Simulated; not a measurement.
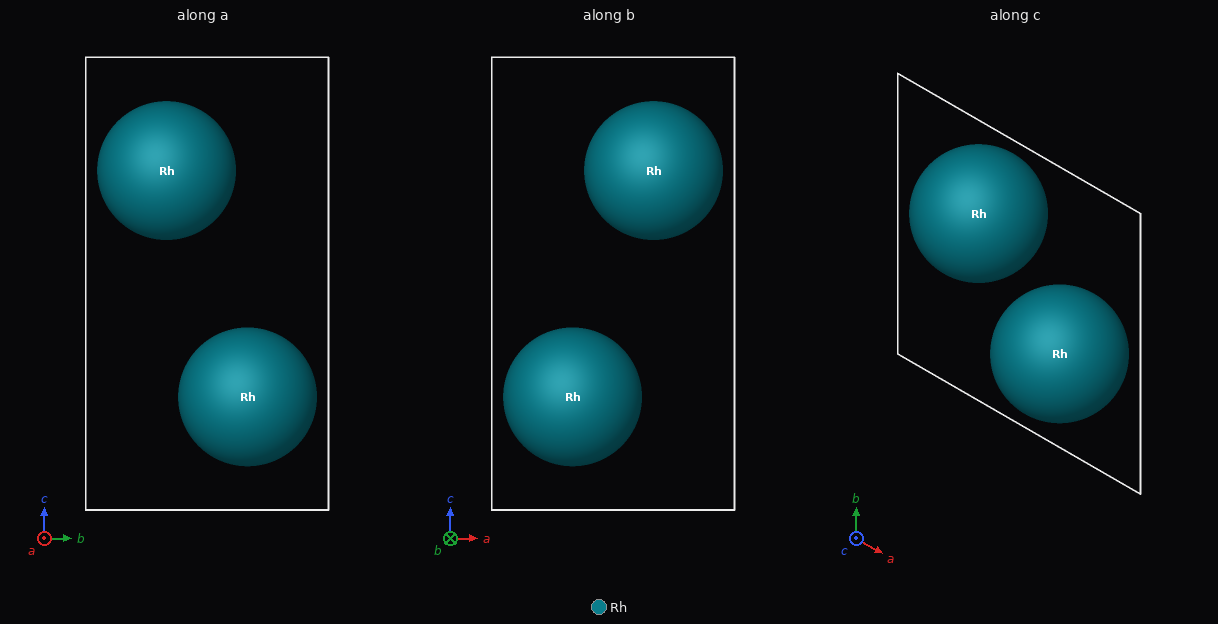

We look at a spheres-only model of the crystal along the a axis, along the b axis and along the c axis. One conventional unit cell is framed, with atoms on its boundary repeated.

Lattice parameters: a = 2.6647 Å, b = 2.6647 Å, c = 4.2991 Å, α = 90.000°, β = 90.000°, γ = 120.000°.

Put the structure into a CIF in P1 with every atom of the cell.

```cif
data_structure
_symmetry_space_group_name_H-M 'P 1'
_symmetry_Int_Tables_number 1
_cell_length_a 2.6647
_cell_length_b 2.6647
_cell_length_c 4.2991
_cell_angle_alpha 90.000
_cell_angle_beta 90.000
_cell_angle_gamma 120.000
_cell_volume 26.44
loop_
_atom_site_label
_atom_site_type_symbol
_atom_site_fract_x
_atom_site_fract_y
_atom_site_fract_z
_atom_site_occupancy
Rh1 Rh 0.3333 0.6667 0.2500 1
Rh2 Rh 0.6667 0.3333 0.7500 1
```

Its origin is a structure type filled with this element by a generator (whether the element takes this form wasn't checked). Earlier steps of the study may have refined or changed the cell and positions. The program was used for an electronic-structure calculation on it.

At this level of theory the cell isn't at rest (compressed, at 13 GPa), so its distances can differ from those at equilibrium, the more so the softer the solid.

A run of the r2SCAN equation of state behind this (2 atoms in its input) took 29 s of wall time on 2 threads of Intel Xeon Platinum 8259CL (Skylake/Cascade Lake), with a peak memory of 0.5 GiB. Launch command: `dft run input.yaml --threads 2 --pin off --max-ram 6144MiB --backend cpu --events-out ev --progress --plain --runs-dir out`. The host was shared with other jobs. The program was a development build.
